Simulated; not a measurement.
Zr: single-point calculation

Zr (2 atoms in the cell), computed with DFT, PBEsol, PAW with the program's default frozen-core files, scalar-relativistic, no spin polarisation.

Its volume is 0.50 times that of the source entry. It belongs to a series of runs on one base structure; here: volume scaled by 0.5, PAW files. Figures and captions count atoms from 1; the log counts them from 0 in places.

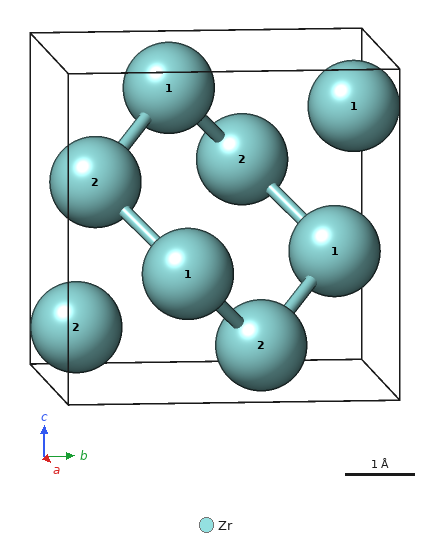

Figure 1. The input geometry (ball-and-stick view of the cell 4 times as large as that of the calculation, set on its symmetry axes, seen at an oblique angle; atoms are numbered from 1 in the order of the input). An atom can appear more than once, as a periodic image. Near neighbours in the periodic cell (some may lie outside the picture): Zr has 4 Zr at 2.11 Å.

**Key numbers**

```tsv
quantity	value
outcome	converged
space group (tolerance 0.01 Å)	Fd-3m (227)
electrons treated	24
free energy	−8246.5541 eV
Fermi energy	23.220 eV
pressure	135.32 GPa
largest force (length of the vector)	under 0.001 eV/Å
hardware	1 thread of Arm Neoverse V1, 112 GiB of memory available, shared host
wall time	3.2 s
peak memory	0.31 GiB
```

**Notes**

The cell is under a pressure of 135 GPa at this level, so it is not at its volume of zero pressure.

**Input file**
```yaml
crystal:
  lattice:
    - [0.0, 2.4362300358, 2.4362300358]
    - [2.4362300358, 0.0, 2.4362300358]
    - [2.4362300358, 2.4362300358, 0.0]
  atoms:
    - { symbol: Zr, position: [-0.125, -0.125, -0.125] }
    - { symbol: Zr, position: [0.125, 0.125, 0.125] }
kpoints:
  mp_grid: { grid: [12, 12, 12] }
scf:
  occupations: { method: fermi_dirac, width: 0.1 }
hamiltonian:
  xc: pbesol
  pseudopotentials: { kind: paw }
output:
  forces: true
  stress: true
  eigenvalues: true
  populations: true
  write_density: true
  write_potential: true
  elf: true
  volumetric_format: npy
```

Run as:
```bash
dft run input.yaml --threads 1 --pin off --max-ram 2048MiB --backend cpu --events-out ev --progress --plain --runs-dir out
```

**The program's output**
```
Engine: dft, aarch64-unknown-linux-gnu
Pseudopotentials: kind: paw
Pseudopotential: Zr, paw, valence charge 12, recommended cutoff 420 eV (normal), Zr.paw
Functional definition: PBEsol
  exchange = pbesol_x
  correlation = pbesol_c
Crystal: 2 atoms, lattice volume = 28.919 Å³
Basis set: ecut = 420 eV, 537 PW (Γ), exchange–correlation on 48×48×48 points (8 copies of the dense FFT grid, shifted against one another)
Bands: 16, of which v1, the nominal top of the filled ones, is band 12 counted from 1 (11 counted from 0)
Symmetry: 48 space group operations
Space group: Fd-3m (ITA 227), of the structure as read, at distance tolerance 3.1e-5 Å
k-points: 72 of 1728
Non-local potential: Zr, projectors of the file, l = 0: 3, l = 1: 2, l = 2: 2, l = 3: 2
PAW form: soft (Blöchl's): semilocal exchange-correlation on the pseudo side does not see the compensation charge
PAW frozen core: Zr, regenerated for the run's functional, and the local potential with it (the file was generated under x = pbe(κ = 0.804, μ = 0.2195149727645171), c = pbe(β = 0.06672455060314922))
PAW one-centre angular grid: Zr, 590 points (default); XC on 64 Gauss nodes
Initial density: superposition of atomic densities (neutral atoms: chi_scale 0, normalization atom), corrected by the library's trained network
Initial wavefunctions: pseudopotential atomic-orbital guess
Functional: x = pbesol(κ = 0.804, μ = 0.12345679012345678), c = pbesol(β = 0.046)
SCF iter   1: F=—  HF=-8247.459047 eV  |F-HF|=—  |Δ(HF+E_count)|=         —  Δρ=9.34e-2  dr2=2.46e0  ethr=1.77e-3  ⟨swp⟩=5.0  Hψ=5443  notcnv=0
preconditioner: auto → Kerker (q_TF=auto, 2.645 Å⁻¹)  [metal: Δε(μ)=0.018 eV  Ē_g=5.738 eV  σ=0.100 eV  W_gap=0.05  n_scr=14 (ndim 8)  ℏωp=19.5 eV  f_vac=0.000  D(μ)=2.40/eV (n_scr^D=26)]
SCF iter   2: F=—  HF=-8246.826021 eV  |F-HF|=—  |Δ(HF+E_count)|=   6.33e-1  Δρ=5.06e-2  dr2=7.77e-1  ethr=1.77e-3  ⟨swp⟩=2.6  Hψ=2802  notcnv=0
SCF iter   3: F=—  HF=-8246.555135 eV  |F-HF|=—  |Δ(HF+E_count)|=   2.71e-1  Δρ=7.36e-3  dr2=1.24e-2  ethr=1.77e-3  ⟨swp⟩=2.1  Hψ=2169  notcnv=0
SCF iter   4: F=—  HF=-8246.554139 eV  |F-HF|=—  |Δ(HF+E_count)|=   9.96e-4  Δρ=1.13e-3  dr2=3.41e-4  ethr=5.15e-5  ⟨swp⟩=1.3  Hψ=1590  notcnv=0
SCF iter   5: F=—  HF=-8246.554136 eV  |F-HF|=—  |Δ(HF+E_count)|=   3.57e-6  Δρ=1.98e-4  dr2=4.75e-6  ethr=1.42e-6  ⟨swp⟩=2.3  Hψ=1687  notcnv=0
SCF iter   6: F=—  HF=-8246.554105 eV  |F-HF|=—  |Δ(HF+E_count)|=   3.04e-5  Δρ=3.65e-5  dr2=2.13e-7  ethr=1.98e-8  ⟨swp⟩=2.4  Hψ=1979  notcnv=0
SCF iter   7: F=-8246.554105 eV  HF=-8246.554105 eV  |F-HF|=1.10e-9  |Δ(HF+E_count)|=   6.83e-8  Δρ=4.42e-6  dr2=2.57e-9  ethr=4.17e-10  ⟨swp⟩=8.6  Hψ=7120  notcnv=0
SCF 1 converged in 7 iterations: F = -8246.554105 eV  dr2 = 2.57e-9
  greatest PAW one-centre occupation: 0.997 electrons in one spin orbital (limit 2), on the Zr atom at site 1 (counted from 0), in its partial waves of l = 0
```

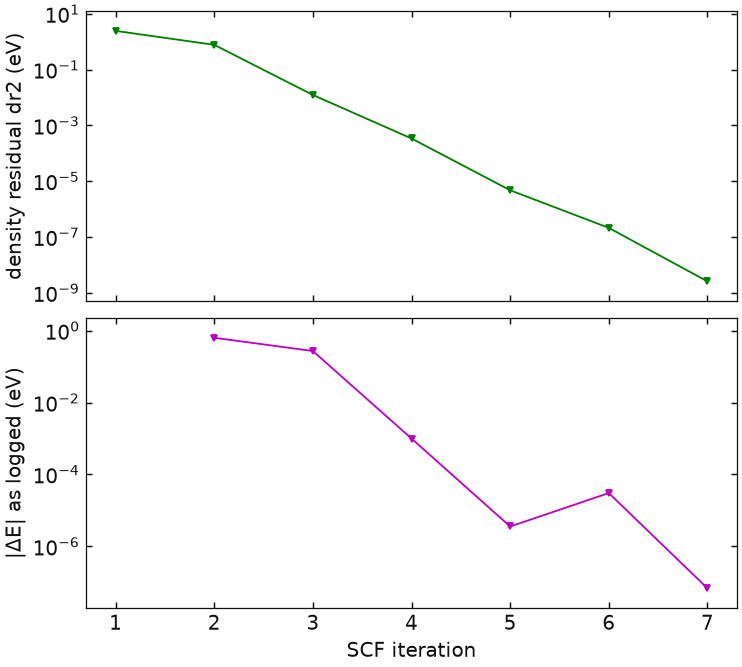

Figure 2. Convergence of the self-consistent field: density residual dr2 and size of the energy change against the SCF iteration. The residual falls at every step.

```
SCF converged after 7 iterations
Free energy (F): -8246.554105 eV
Harris-Foulkes:  -8246.554105 eV  (|F-HF|=1.10e-9)
Internal energy: -8246.471350 eV  (E = F + TS)
E sigma→0 (E₀):  -8246.512728 eV
Entropy (-TS):   -0.082755 eV (-41.377 meV/atom)
Fermi energy:    23.219506 eV
--- Per-component energies (eV) ---
  E_band       = 8.751669
  E_kinetic    = 724.351712
  E_local      = -1101.681582  (includes V_loc(G=0)·N_el)
  E_nonlocal   = 174.536572
  E_hartree    = 391.572545
  E_xc         = -336.034580
  E_vxc        = -401.210429  (∫ρ·V_xc dr)
  E_paw        = -5807.114272  (= ΣΔE_a)
  E_vpaw       = -170.390021  (= ΣTr[D̂ρ^β])
  E_aug_tail   = 0.000053  (compensation charges beyond the density's cutoff)
  E_ewald      = -2292.433239
  E_core_change = 0.331441  (= ΣΔE_core)
  E_smearing   = -0.082755  (= −TS)
  E_closure    = 0.000000  (closes the sum)
  Σ components = -8246.554105   (vs F -8246.554105, Δ=0.00e0)
--- Forces (eV/Å), atoms counted from 1 ---
  atom   1  Zr     0.00000000     0.00000000    -0.00000000
  atom   2  Zr     0.00000000     0.00000000     0.00000000
  max |Σ_I F_I| component: 2.54e-17 eV/Å
--- Stress (GPa, compression-positive) ---
      135.320181       0.000000      -0.000000
       -0.000000     135.320181      -0.000000
        0.000000      -0.000000     135.320181
  P = ⅓ Tr σ = 135.3202 GPa (1353.202 kbar)
--- Band table (eV; the first three rows and the last of 72) ---
  k-point 0: bands = ["-28.0483", "-22.9206", "-6.4091", "-6.4091", "-6.4091", "-2.0827", "-2.0827", "-2.0827", "17.6101", "19.3383", "19.3383", "23.1439", "23.1439", "23.1439", "28.5387", "28.5387"]
  k-point 1: bands = ["-27.9968", "-23.0097", "-6.4605", "-6.4605", "-6.4009", "-2.0226", "-2.0072", "-2.0072", "17.8241", "19.2234", "19.2234", "23.0766", "23.4273", "23.4273", "27.8472", "28.3316"]
  k-point 2: bands = ["-27.8474", "-23.2603", "-6.5930", "-6.5930", "-6.3893", "-1.8405", "-1.8089", "-1.8089", "18.3725", "19.0321", "19.0321", "23.0175", "23.9696", "23.9696", "26.2407", "27.9100"]
  k-point 71: bands = ["-25.8260", "-25.8260", "-7.7969", "-7.7969", "-3.6167", "-3.6167", "-0.0619", "-0.0619", "17.3150", "17.3150", "22.1272", "22.1272", "25.5537", "25.5537", "27.2581", "27.2581"]
--- Löwdin populations: 2 sites ---
  site symbol       q [e]
     0     Zr     11.9526
     1     Zr     11.9526
  spilling = 0.003946 (of n_electrons = 24.000000)
```

**File populations.tsv**
```
# site	symbol	l	j	q
# orbitals = lowdin
# n_electrons = 24.000000
# spilling = 0.003946
0	Zr	0_4S	-	1.705921
0	Zr	0_5S	-	0.466212
0	Zr	1_4P	-	5.694541
0	Zr	2_4D	-	4.085975
1	Zr	0_4S	-	1.705921
1	Zr	0_5S	-	0.466212
1	Zr	1_4P	-	5.694541
1	Zr	2_4D	-	4.085975
```

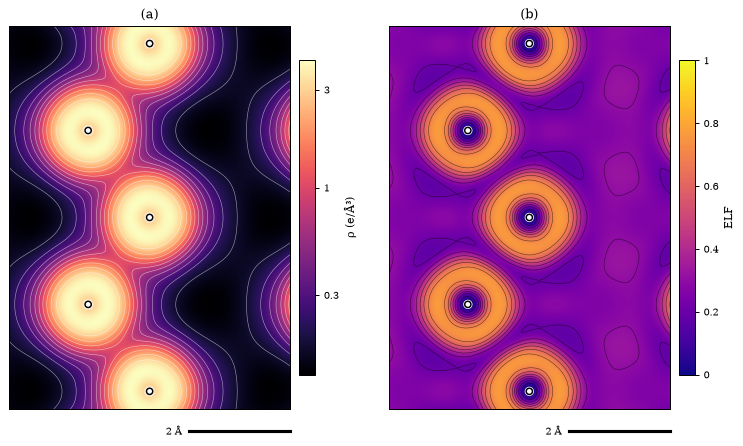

Figure 3. (a) valence pseudo-density; (b) ELF on the (110) plane of the conventional cell. Circles mark the nuclei in the plane (Zr). The section cuts through Zr sites. Zr–Zr (2.11 Å): the density is about 1.1 e/Å³ at the midpoint; the ELF is about 0.25 at the midpoint; no shared electron pair. Away from the nuclei the density in this plane falls to 0.12 e/Å³ at its lowest. The strong features right at Zr lie inside the PAW spheres (semicore, d or f shells) and say nothing about bonding. The plotted fields are those of the smooth pseudo-waves, so they aren't physical inside the PAW spheres.
